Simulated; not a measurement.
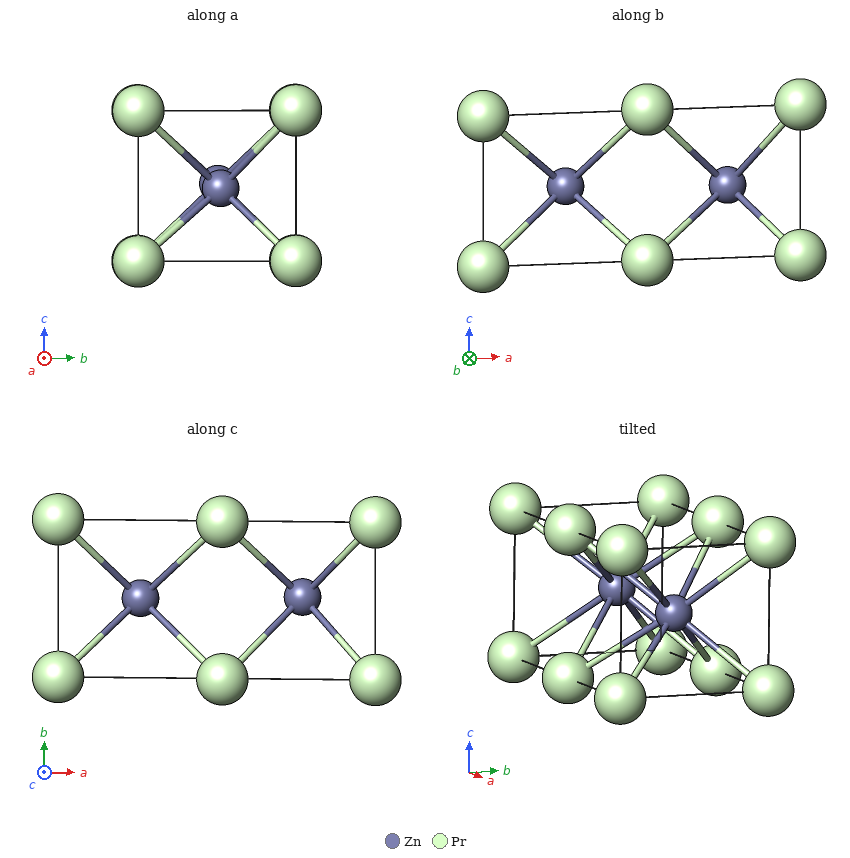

Ball-and-stick representation of a periodic structure, projected along the a axis, along the b axis, along the c axis and slightly off an axis. The frame is the unit cell; atoms at its boundary are shown with their periodic copies.

Lattice parameters: a = 7.7019 Å, b = 3.8226 Å, c = 3.6547 Å, α = 89.875°, β = 87.902°, γ = 90.543°.

> Express the structure as a CIF in P1 with every atom of the cell, with free fractional coordinates to two decimals.

```cif
data_structure
_symmetry_space_group_name_H-M 'P 1'
_symmetry_Int_Tables_number 1
_cell_length_a 7.7019
_cell_length_b 3.8226
_cell_length_c 3.6547
_cell_angle_alpha 89.875
_cell_angle_beta 87.902
_cell_angle_gamma 90.543
_cell_volume 107.52
loop_
_atom_site_label
_atom_site_type_symbol
_atom_site_fract_x
_atom_site_fract_y
_atom_site_fract_z
_atom_site_occupancy
Zn1 Zn 0.77 0.52 0.48 1
Zn2 Zn 0.26 0.50 0.51 1
Pr1 Pr 0.00 0.00 0.00 1
Pr2 Pr 0.52 0.99 0.00 1
```

The structure is a known structure type with the cell strained and the atoms shaken on purpose; no relaxation was done. A calculation with the program used it as input.

The run behind this (4 atoms in its input) took 4.1 min of wall time on 2 threads of Arm Neoverse V2, with a peak memory of 0.86 GiB. Command: `dft run input.yaml --threads 2 --pin off --max-ram 5120MiB --backend cpu --events-out ev --progress --plain --runs-dir out`. The host was shared with other jobs. The program was a development build.
